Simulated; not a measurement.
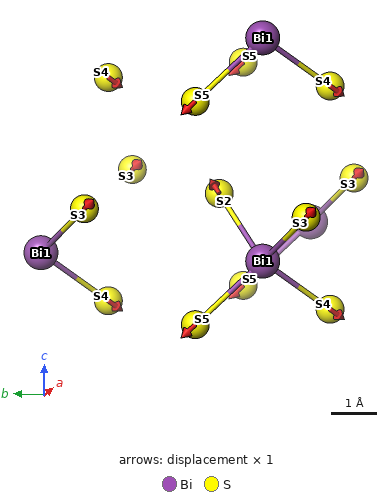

A relaxation of crystalline BiS4 (a generated structure, set up in P-43m) (coarse preliminary run). The starting structure is drawn; red arrows show the displacements (the part carried along by the change of the cell is left out), at their true length.

A ball-and-stick model of the atoms within 5.0 Å of the atom that moves most (axes of the cell of the calculation), seen from a free direction.

The calculation used DFT PBE, scalar-relativistic, plane waves, PAW.

Input
```yaml
crystal:
  lattice:
    - [5.15485274, 0.0, 0.0]
    - [0.0, 5.15485274, 0.0]
    - [0.0, 0.0, 5.15485274]
  atoms:
    - { symbol: Bi, position: [0.0, 0.0, 0.0] }
    - { symbol: S, position: [0.25, 0.25, 0.25] }
    - { symbol: S, position: [0.75, 0.75, 0.25] }
    - { symbol: S, position: [0.25, 0.75, 0.75] }
    - { symbol: S, position: [0.75, 0.25, 0.75] }
basis:
  ecutwfc: 420
kpoints:
  mp_grid: { grid: [4, 4, 4] }
hamiltonian:
  xc: pbe
scf:
  occupations: { method: gaussian, width: 0.1 }
  lower_state_search: "off"
output:
  forces: true
  stress: true
  eigenvalues: true
relax:
  adjacent_minimum: "off"
  f_tol: 0.04
  max_steps: 70
  cell: { stress_tol: 0.4 }
```

Run as
```bash
dft run input.yaml --threads 1 --pin off --max-ram 2560MiB --backend cpu --events-out ev --progress --plain --runs-dir out
```

**Which element moves most?**

Sulfur: up to 0.49 Å, against 0.00 Å for bismuth.

**What did the optimiser do to the structure, and how much energy did it gain?**

Over 5 accepted moves (7 points after the start) the energy falls by 539 meV per atom. The largest force component goes from 2.6 to 0.0028 eV/Å. The pressure goes from 13.16 to −0.36 GPa. The line search rejected the trial step at point 3 of the run, counted from 0. The SCF was repeated once at an unchanged geometry on a basis and grid sized afresh for the cell, which shifted the energy by 0.3 meV per atom at most. The largest moves relative to the cell, 0.49 Å, are those of S2, S3, S4 and S5. S2 goes along [1 1 1]. Bi stays in place. Cell: a = b = c 5.155 → 4.915 Å (−4.7 %). Volume −13.3 %. Near-neighbour distances that change, for instance: S2–S3 3.645 → 2.669 Å, Bi1–S2 2.232 → 2.622 Å. The space group stays P-43m (No. 215).

The PBE cell relaxation behind this (5 atoms in its input) took 29 s on one thread of Arm Neoverse V1, with a peak memory of 0.34 GiB. The host was shared, and the program was a development build.
